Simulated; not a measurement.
**Na: band-structure calculation**

System: Na (P6₃/mmc, 4 atoms in the cell).
Method: DFT, PBE, PAW with the program's default frozen-core files, scalar-relativistic, no spin polarisation.

It belongs to a series of runs on one base structure; here: volume scaled by 1, PAW files. Figures and captions count atoms from 1; the log counts them from 0 in places.

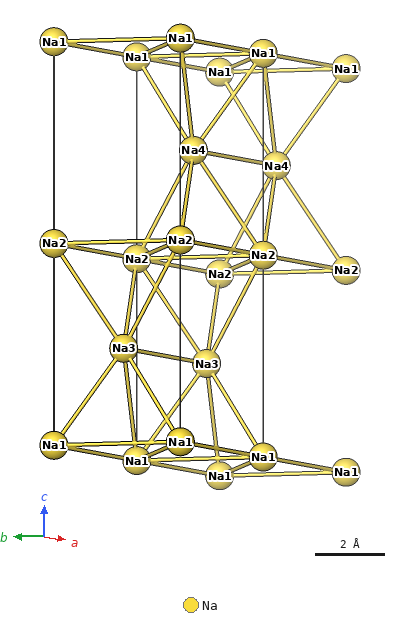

Fig. 1: The input geometry (ball-and-stick view of the cell of the calculation, repeated 2 × 1 × 1, seen at an oblique angle; atoms are numbered from 1 in the order of the input). Near neighbours in the crystal (not all of them lie inside the picture): Na has 12 Na at 3.71 to 3.77 Å.

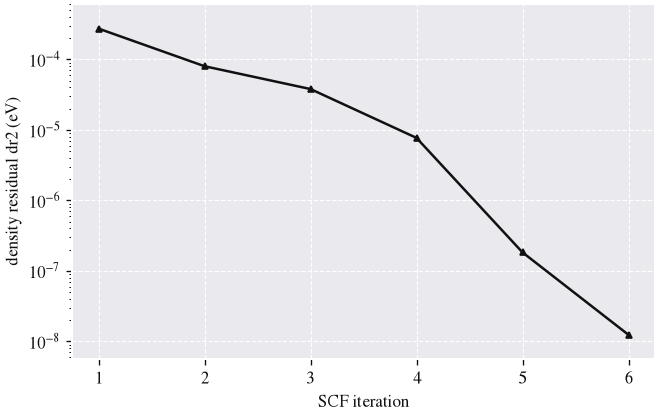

Fig. 2: Convergence of the self-consistent field: density residual dr2 against the SCF iteration. The residual falls at every step.

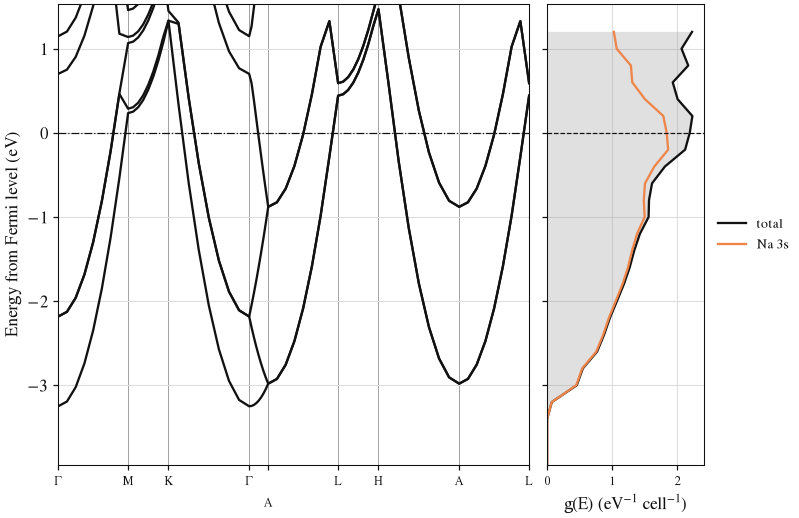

Fig. 3: Band structure along Γ–M–K–Γ–A–L–H–A–L and density of states (projected on Löwdin-orthogonalised atomic shells), with energies from the Fermi level. Bands cross the Fermi level: a metal at this level of theory.

The input and output of the run follow.

Input:
```yaml
crystal:
  lattice:
    - [3.7745942718, 0.0, 0.0]
    - [-1.8872971359, 3.2688945284, 0.0]
    - [0.0, 0.0, 12.0074978156]
  atoms:
    - { symbol: Na, position: [0.0, 0.0, 0.0] }
    - { symbol: Na, position: [0.0, 0.0, 0.5] }
    - { symbol: Na, position: [0.3333333333, 0.6666666667, 0.25] }
    - { symbol: Na, position: [0.6666666667, 0.3333333333, 0.75] }
kpoints:
  mp_grid: { grid: [8, 8, 5] }
  band_path:
    path:
      - [0.0, 0.0, 0.0]
      - [0.5, 0.0, 0.0]
      - [0.3333333333, 0.3333333333, 0.0]
      - [0.0, 0.0, 0.0]
      - [0.0, 0.0, 0.5]
      - [0.5, 0.0, 0.5]
      - [0.3333333333, 0.3333333333, 0.5]
      - [0.0, 0.0, 0.5]
      - [0.5, 0.0, 0.5]
    npoints: 8
scf:
  occupations: { method: fermi_dirac, width: 0.1 }
hamiltonian:
  xc: pbe
  pseudopotentials: { kind: paw }
output:
  forces: true
  stress: true
  eigenvalues: true
  populations: true
  dos: { projected: true, de: 0.2, e_range: [-14, 8] }
```

Run as:
```bash
dft run input.yaml --threads 1 --pin off --max-ram 3072MiB --backend cpu --events-out ev --progress --plain --runs-dir out
```

Log:
```
Engine: dft, x86_64-unknown-linux-gnu
Pseudopotentials: kind: paw
Pseudopotential: Na, paw, valence charge 9, recommended cutoff 420 eV (normal), Na.paw
Functional definition: PBE
  parameter kappa = 0.804
  parameter beta = 0.06672455060314922
  exchange = pbe_x(kappa = kappa, mu = beta*pi^2/3)
  correlation = pbe_c(beta = beta)
Crystal: 4 atoms, lattice volume = 148.158 Å³
Basis set: ecut = 420 eV, 2909 PW (Γ), exchange–correlation on 54×54×162 points (8 copies of the dense FFT grid, shifted against one another)
Bands: 22, of which v1, the nominal top of the filled ones, is band 18 counted from 1 (17 counted from 0)
Symmetry: 24 space group operations
Space group: P63/mmc (ITA 194), of the structure as read, at distance tolerance 5.3e-5 Å
k-points: 30 of 320
Non-local potential: Na, projectors of the file, l = 0: 3, l = 1: 2, l = 2: 1
PAW form: soft (Blöchl's): semilocal exchange-correlation on the pseudo side does not see the compensation charge
PAW one-centre angular grid: Na, 110 points (default); XC on 64 Gauss nodes
Initial density: superposition of atomic densities (neutral atoms: chi_scale 0, normalization atom), corrected by the library's trained network
Initial wavefunctions: pseudopotential atomic-orbital guess
Functional: x = pbe(κ = 0.804, μ = 0.2195149727645171), c = pbe(β = 0.06672455060314922)
SCF iter   1: F=—  HF=-5945.698328 eV  |F-HF|=—  |Δ(HF+E_count)|=         —  Δρ=5.73e-4  dr2=2.73e-4  ethr=1.77e-3  ⟨swp⟩=5.0  Hψ=2674  notcnv=0
preconditioner: auto → Kerker (q_TF=auto, 2.155 Å⁻¹)  [metal: Δε(μ)=0.071 eV  Ē_g=3.250 eV  σ=0.100 eV  W_gap=0.17  n_scr=26 (ndim 8)  ℏωp=6.1 eV  f_vac=0.000  D(μ)=1.66/eV (n_scr^D=4)]
SCF iter   2: F=—  HF=-5945.696774 eV  |F-HF|=—  |Δ(HF+E_count)|=   1.55e-3  Δρ=2.31e-4  dr2=7.99e-5  ethr=7.58e-7  ⟨swp⟩=2.1  Hψ=1425  notcnv=0
SCF iter   3: F=—  HF=-5945.696861 eV  |F-HF|=—  |Δ(HF+E_count)|=   8.72e-5  Δρ=1.25e-4  dr2=3.79e-5  ethr=2.22e-7  ⟨swp⟩=2.0  Hψ=1088  notcnv=0
SCF iter   4: F=—  HF=-5945.696894 eV  |F-HF|=—  |Δ(HF+E_count)|=   3.32e-5  Δρ=5.66e-5  dr2=7.69e-6  ethr=1.05e-7  ⟨swp⟩=1.9  Hψ=769  notcnv=0
SCF iter   5: F=—  HF=-5945.696898 eV  |F-HF|=—  |Δ(HF+E_count)|=   3.22e-6  Δρ=7.41e-6  dr2=1.83e-7  ethr=2.14e-8  ⟨swp⟩=1.8  Hψ=725  notcnv=0
SCF iter   6: F=-5945.696898 eV  HF=-5945.696898 eV  |F-HF|=4.18e-9  |Δ(HF+E_count)|=   3.10e-8  Δρ=2.75e-6  dr2=1.24e-8  ethr=2.78e-10  ⟨swp⟩=4.4  Hψ=2175  notcnv=0
SCF 1 converged in 6 iterations: F = -5945.696898 eV  dr2 = 1.24e-8
  greatest PAW one-centre occupation: 0.999 electrons in one spin orbital (limit 2), on the Na atom at site 1 (counted from 0), in its partial waves of l = 0
NSCF: frozen V_eff on 65 k-points
SCF converged after 6 iterations
Free energy (F): -5945.696898 eV
Harris-Foulkes:  -5945.696898 eV  (|F-HF|=4.18e-9)
Internal energy: -5945.639053 eV  (E = F + TS)
E sigma→0 (E₀):  -5945.667975 eV
Entropy (-TS):   -0.057845 eV (-14.461 meV/atom)
Fermi energy:    1.715944 eV
--- Per-component energies (eV) ---
  E_band       = -964.169182
  E_kinetic    = 480.695178
  E_local      = -5770.891387  (includes V_loc(G=0)·N_el)
  E_nonlocal   = 460.438487
  E_hartree    = 2111.189126
  E_xc         = -153.415073
  E_vxc        = -197.117762  (∫ρ·V_xc dr)
  E_paw        = -1052.652818  (= ΣΔE_a)
  E_vpaw       = -159.670443  (= ΣTr[D̂ρ^β])
  E_aug_tail   = -0.000114  (compensation charges beyond the density's cutoff)
  E_ewald      = -2021.002452
  E_smearing   = -0.057845  (= −TS)
  E_closure    = 0.000000  (closes the sum)
  Σ components = -5945.696898   (vs F -5945.696898, Δ=0.00e0)
--- Forces (eV/Å), atoms counted from 1 ---
  atom   1  Na     0.00000000    -0.00000000     0.00000000
  atom   2  Na    -0.00000000     0.00000000     0.00000000
  atom   3  Na    -0.00000000     0.00000000     0.00000000
  atom   4  Na     0.00000000    -0.00000000     0.00000000
  max |Σ_I F_I| component: 3.61e-20 eV/Å
--- Stress (GPa, compression-positive) ---
        0.004747      -0.000000      -0.000000
        0.000000       0.004747      -0.000000
       -0.000000      -0.000000       0.040131
  P = ⅓ Tr σ = 0.0165 GPa (0.165 kbar)
--- Band table (eV; the first three rows and the last of 30) ---
  k-point 0: bands = ["-51.2489", "-51.2480", "-51.2477", "-51.2468", "-23.1914", "-23.1730", "-23.1725", "-23.1588", "-23.1588", "-23.1560", "-23.1560", "-23.1558", "-23.1558", "-23.1539", "-23.1531", "-23.1531", "-1.5341", "-0.4672", "-0.4672", "2.4168", "2.8644", "7.5582"]
  k-point 1: bands = ["-51.2489", "-51.2482", "-51.2475", "-51.2469", "-23.1905", "-23.1785", "-23.1669", "-23.1586", "-23.1586", "-23.1568", "-23.1568", "-23.1550", "-23.1550", "-23.1548", "-23.1532", "-23.1532", "-1.4910", "-0.8488", "-0.0045", "1.8374", "3.5164", "6.4473"]
  k-point 2: bands = ["-51.2487", "-51.2485", "-51.2472", "-51.2470", "-23.1879", "-23.1838", "-23.1617", "-23.1582", "-23.1582", "-23.1576", "-23.1576", "-23.1575", "-23.1542", "-23.1542", "-23.1536", "-23.1536", "-1.3619", "-1.1475", "0.5370", "1.1540", "4.4177", "5.3978"]
  k-point 29: bands = ["-51.2469", "-51.2469", "-51.2465", "-51.2465", "-23.1817", "-23.1816", "-23.1799", "-23.1791", "-23.1728", "-23.1720", "-23.1705", "-23.1685", "-23.1650", "-23.1633", "-23.1614", "-23.1609", "2.7167", "2.7672", "2.9660", "3.0177", "4.3124", "4.3327"]
--- Löwdin populations: 4 sites ---
  site symbol       q [e]
     0     Na      8.9617
     1     Na      8.9617
     2     Na      8.9644
     3     Na      8.9644
  spilling = 0.004106 (of n_electrons = 36.000000)
```

File dos.tsv:
```
# E-E_F[eV]	g_bin_mean(E)[states/eV]	N(E)
# format = dft-dos/2
# fermi_ev = 1.715944
# fermi_mp_grid = 8 8 5
# fermi_mp_shift = 0 0 0
# tetrahedron_fermi_ev = 1.739362
# g_bin_mean(E): the states in a bin one row spacing wide, centred on E, divided by that spacing. States that the method places at a single energy (under output.dos.method: tetrahedron, those of a tetrahedron whose four corners have one energy) are counted whole in the row whose bin holds that energy (on the edge of two bins, in the lower row). The sum of g_bin_mean over a run of rows, times the row spacing, is the number of states from half a spacing under the first of them to half a spacing over the last (a plain sum, not the trapezoid rule).
-14.000000	0.000000e0	3.200000e1
-13.800000	0.000000e0	3.200000e1
-13.600000	0.000000e0	3.200000e1
-13.400000	0.000000e0	3.200000e1
-13.200000	0.000000e0	3.200000e1
-13.000000	0.000000e0	3.200000e1
-12.800000	0.000000e0	3.200000e1
-12.600000	0.000000e0	3.200000e1
-12.400000	0.000000e0	3.200000e1
-12.200000	0.000000e0	3.200000e1
-12.000000	0.000000e0	3.200000e1
-11.800000	0.000000e0	3.200000e1
-11.600000	0.000000e0	3.200000e1
-11.400000	0.000000e0	3.200000e1
-11.200000	0.000000e0	3.200000e1
-11.000000	0.000000e0	3.200000e1
-10.800000	0.000000e0	3.200000e1
-10.600000	0.000000e0	3.200000e1
-10.400000	0.000000e0	3.200000e1
-10.200000	0.000000e0	3.200000e1
-10.000000	0.000000e0	3.200000e1
-9.800000	0.000000e0	3.200000e1
-9.600000	0.000000e0	3.200000e1
-9.400000	0.000000e0	3.200000e1
-9.200000	0.000000e0	3.200000e1
-9.000000	0.000000e0	3.200000e1
-8.800000	0.000000e0	3.200000e1
-8.600000	0.000000e0	3.200000e1
-8.400000	0.000000e0	3.200000e1
-8.200000	0.000000e0	3.200000e1
-8.000000	0.000000e0	3.200000e1
-7.800000	0.000000e0	3.200000e1
-7.600000	0.000000e0	3.200000e1
-7.400000	0.000000e0	3.200000e1
-7.200000	0.000000e0	3.200000e1
-7.000000	0.000000e0	3.200000e1
-6.800000	0.000000e0	3.200000e1
-6.600000	0.000000e0	3.200000e1
-6.400000	0.000000e0	3.200000e1
-6.200000	0.000000e0	3.200000e1
-6.000000	0.000000e0	3.200000e1
-5.800000	0.000000e0	3.200000e1
-5.600000	0.000000e0	3.200000e1
-5.400000	0.000000e0	3.200000e1
-5.200000	0.000000e0	3.200000e1
-5.000000	0.000000e0	3.200000e1
-4.800000	0.000000e0	3.200000e1
-4.600000	0.000000e0	3.200000e1
-4.400000	0.000000e0	3.200000e1
-4.200000	0.000000e0	3.200000e1
-4.000000	0.000000e0	3.200000e1
-3.800000	0.000000e0	3.200000e1
-3.600000	0.000000e0	3.200000e1
-3.400000	0.000000e0	3.200000e1
-3.200000	7.238627e-2	3.200071e1
-3.000000	4.562744e-1	3.205521e1
-2.800000	5.495453e-1	3.215632e1
-2.600000	7.692931e-1	3.228948e1
-2.400000	8.766129e-1	3.245566e1
-2.200000	9.657614e-1	3.263834e1
-2.000000	1.074298e0	3.284308e1
-1.800000	1.180737e0	3.306805e1
-1.600000	1.270669e0	3.331452e1
-1.400000	1.340197e0	3.357491e1
-1.200000	1.427907e0	3.385083e1
-1.000000	1.562086e0	3.415229e1
-0.800000	1.568174e0	3.446497e1
-0.600000	1.614920e0	3.478257e1
-0.400000	1.813215e0	3.511838e1
-0.200000	2.123965e0	3.551589e1
0.000000	2.195085e0	3.594752e1
0.200000	2.235933e0	3.639565e1
0.400000	2.008817e0	3.682703e1
0.600000	1.933436e0	3.721287e1
0.800000	2.172253e0	3.761939e1
1.000000	2.068941e0	3.806103e1
1.200000	2.230315e0	3.844867e1
1.400000	2.955880e0	3.903855e1
1.600000	1.824017e0	3.948752e1
1.800000	1.470492e0	3.980522e1
2.000000	1.830912e0	4.012665e1
2.200000	2.427317e0	4.053397e1
2.400000	2.980209e0	4.109636e1
2.600000	2.952166e0	4.170301e1
2.800000	2.050251e0	4.221414e1
3.000000	1.436872e0	4.255307e1
3.200000	1.217337e0	4.281346e1
3.400000	1.157005e0	4.305251e1
3.600000	4.918264e-1	4.321497e1
3.800000	5.492060e-1	4.331082e1
4.000000	6.274142e-1	4.343103e1
4.200000	6.714179e-1	4.356773e1
4.400000	3.943897e-1	4.367203e1
4.600000	3.414323e-1	4.374409e1
4.800000	3.097969e-1	4.381011e1
5.000000	2.453370e-1	4.386584e1
5.200000	1.931779e-1	4.390921e1
5.400000	1.529854e-1	4.394370e1
5.600000	1.171943e-1	4.397062e1
5.800000	8.095480e-2	4.399070e1
6.000000	1.158745e-2	4.400000e1
6.200000	0.000000e0	4.400000e1
6.400000	0.000000e0	4.400000e1
6.600000	0.000000e0	4.400000e1
6.800000	0.000000e0	4.400000e1
7.000000	0.000000e0	4.400000e1
7.200000	0.000000e0	4.400000e1
7.400000	0.000000e0	4.400000e1
7.600000	0.000000e0	4.400000e1
7.800000	0.000000e0	4.400000e1
8.000000	0.000000e0	4.400000e1
```

File populations.tsv:
```
# site	symbol	l	j	q
# orbitals = lowdin
# n_electrons = 36.000000
# spilling = 0.004106
0	Na	0_2S	-	1.994645
0	Na	0_3S	-	0.967666
0	Na	1_2P	-	5.999398
1	Na	0_2S	-	1.994645
1	Na	0_3S	-	0.967666
1	Na	1_2P	-	5.999398
2	Na	0_2S	-	1.994664
2	Na	0_3S	-	0.970334
2	Na	1_2P	-	5.999384
3	Na	0_2S	-	1.994664
3	Na	0_3S	-	0.970334
3	Na	1_2P	-	5.999384
```

Results in brief:

| quantity | value |
| --- | --- |
| outcome | converged |
| space group (tolerance 0.01 Å) | P6₃/mmc (194) |
| electrons treated | 36 |
| free energy | −5945.6969 eV |
| Fermi energy | 1.716 eV |
| pressure | 0.02 GPa |
| electronic character | metal |
| largest force (length of the vector) | under 0.001 eV/Å |
| hardware | 1 thread of Intel Xeon (Sapphire Rapids), 16 GiB of memory available, shared host |
| wall time | 4.9 s |
| peak memory | 0.45 GiB |
